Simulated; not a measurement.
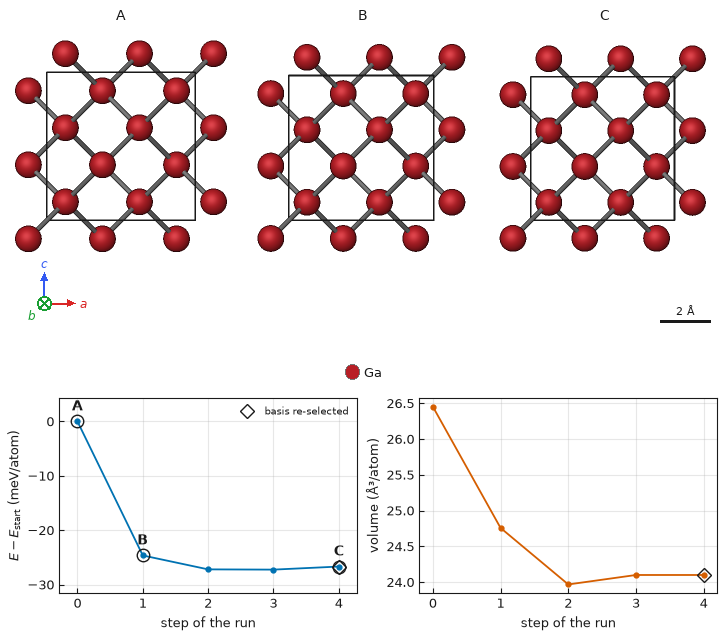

Frames of a relaxation of crystalline Ga (a generated structure, set up in Fd-3m), marked on the history of the run. Style: ball-and-stick. Shown: the conventional cell (4 times the calculation's cell), along the b axis. Lengths and directions refer to the drawn axes.

Phase: diamond.

Computed with DFT, r2SCAN, plane waves (500 eV) with PAW, scalar-relativistic.

The input:
```yaml
crystal:
  lattice:
    - [0.0, 2.9796103622, 2.9796103622]
    - [2.9796103622, 0.0, 2.9796103622]
    - [2.9796103622, 2.9796103622, 0.0]
  atoms:
    - { symbol: Ga, position: [0.125, 0.125, 0.125] }
    - { symbol: Ga, position: [0.875, 0.875, 0.875] }
hamiltonian:
  xc: r2scan
  pseudopotentials:
    kind: paw
    paw:
      Ga: "pseudopotentials/Ga.paw"
basis:
  ecutwfc: 500
  fft_grid_basis: typed
kpoints:
  mp_grid: { grid: [9, 9, 9], shift: [0, 0, 0] }
magnetization:
  spin_polarized: false
scf:
  occupations: { method: fermi_dirac, width: 0.1 }
relax:
  max_steps: 60
  f_tol: 0.01
  cell: {}
```

Run as
```bash
dft run input.yaml --threads 1 --pin off --max-ram 3584MiB --backend cpu --events-out ev --progress --plain --runs-dir out
```

**Describe the path.**

After 3 accepted moves (4 points after the start) the energy has fallen by 26.7 meV per atom. All forces vanish by symmetry, so only the cell relaxes. Pressure: −3.30 GPa at the start and −0.04 GPa at the end. The SCF was repeated once at an unchanged geometry on a basis and grid sized afresh for the cell, which shifted the energy by 0.6 meV per atom at most. The atoms keep their places relative to the cell (all moves are under 0.005 Å). The drawn cell changes as follows: a = b = c 5.959 → 5.777 Å (−3.1 %); the volume changes by −8.9 %. Among the contacts that change: Ga1–Ga2 2.580 → 2.502 Å. The space group stays Fd-3m (No. 227). Energy changes below include the shifts from bases selected anew. From step 0 to 1: volume −6.4 %, energy −24.6 meV per atom. From step 1 to 4: volume −2.7 %, energy −2.0 meV per atom.

| step | E − E(0), meV/atom | pressure, GPa | volume, Å³/atom | note |
| --- | --- | --- | --- | --- |
| 0 | 0.00 | -3.30 | 26.453 |  |
| 1 | -24.63 | -1.12 | 24.758 |  |
| 2 | -27.19 | 0.23 | 23.969 |  |
| 3 | -27.23 | -0.01 | 24.101 |  |
| 4 | -26.67 | -0.04 | 24.101 | same geometry, new basis |

Time and hardware: the r2SCAN relaxation behind this (2 atoms in its input) took 29 s of wall time on one thread of Intel Xeon Platinum 8259CL (Skylake/Cascade Lake). The host was shared, so the time is rough. The program was a development build.
